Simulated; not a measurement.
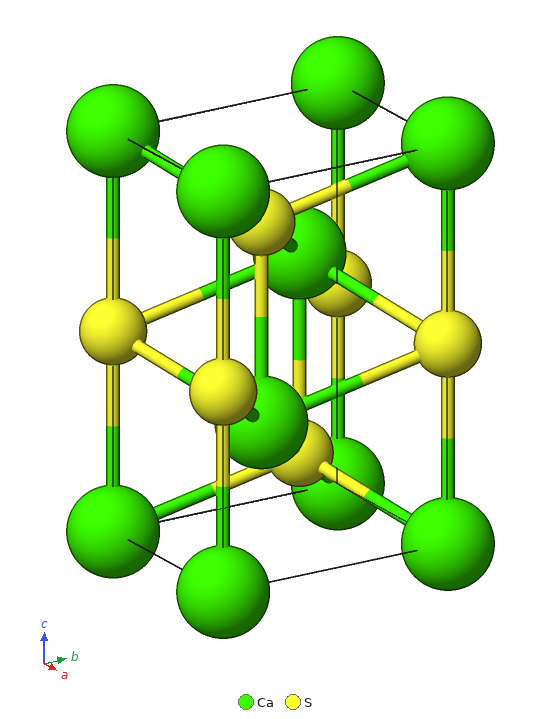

Drawn in the ball-and-stick manner and seen slightly off an axis. The parallelepiped is the conventional unit cell.

CaS, space group R-3m (No. 166), a = 4.917 Å, b = 4.917 Å, c = 5.875 Å, α = 90.00°, β = 90.00°, γ = 120.00°. Origin of the cell: a structure type filled with these elements by a generator (whether the compound takes this form wasn't checked). The cell was then strained or its atoms displaced on purpose. An electronic-structure calculation with the program was run on it.

This one geometry was computed with an electronic-structure code (DFT, plane waves, PAW) at three levels of theory: HSE06, r2SCAN and PBE. It was relaxed with r2SCAN and then strained.

Question: How does the band gap change with the level of theory?

Answer: PBE: a gap of 1.31 eV, direct; r2SCAN: a gap of 1.76 eV, direct; HSE06: a gap of 2.24 eV, direct.

Question: Collect the results in a table.

Answer:
| level | cutoff (eV) | k-mesh of the run's cell | gap (eV) | pressure (GPa) |
| --- | --- | --- | --- | --- |
| HSE06 | 420 | 6×6×6 | 2.24 | 1.7 |
| r2SCAN | 500 | 8×8×8 | 1.76 | 1.7 |
| PBE | 420 | 8×8×8 | 1.31 | 2.3 |

Gaps are taken on the k-mesh, the band path or extra points of each run.

Wall times with 2 atoms in the input: PBE single point, 0.65 s; r2SCAN single point, 1.2 s; HSE06 single point, 14 s. They ran on 4 threads (processor not recorded). Launch command: `dft run input.yaml --threads 4 --pin off --max-ram 3686MiB --backend cpu --events-out ev --progress --plain --runs-dir out`. This isn't a like-for-like benchmark. The program was a development build.
